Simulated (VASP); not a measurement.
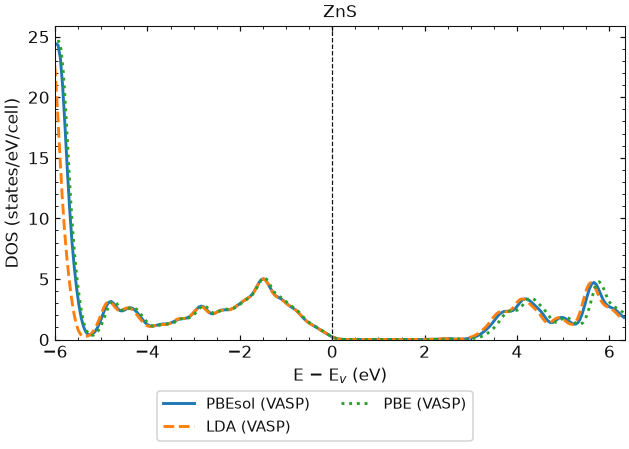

Total densities of states of ZnS, space group P6_3mc (No. 186), 4 atoms in the cell, wurtzite type, by three methods on the same cell. The curves are built from the levels of the k mesh with Gaussians 0.3 eV wide, which also blur the band edges. Each is counted from its own valence-band top.

### How do the methods compare?

PBEsol (VASP) gives a gap of 2.08 eV, LDA (VASP) gives a gap of 1.99 eV and PBE (VASP) gives a gap of 2.22 eV.

Settings. PBEsol (VASP): DFT, PBEsol, plane waves, PAW, 12×12×4 k mesh, 520 eV cutoff, Gaussian smearing of 0.01 eV (VASP). LDA (VASP): DFT, LDA, plane waves, PAW, 12×12×4 k mesh, 520 eV cutoff, Gaussian smearing of 0.01 eV (VASP 6.6.1). PBE (VASP): DFT, PBE, plane waves, PAW, 12×12×4 k mesh, 520 eV cutoff, Fermi-Dirac smearing of 0.02 eV (VASP).

Wall times with 4 atoms in the input: LDA single point, 97 s; PBE single point, 1.7 min; PBEsol single point, 2 min. They ran on one MPI rank of Intel Xeon Platinum 8488C. Each time covers all that its run computed. The hosts were shared, so the times are rough.
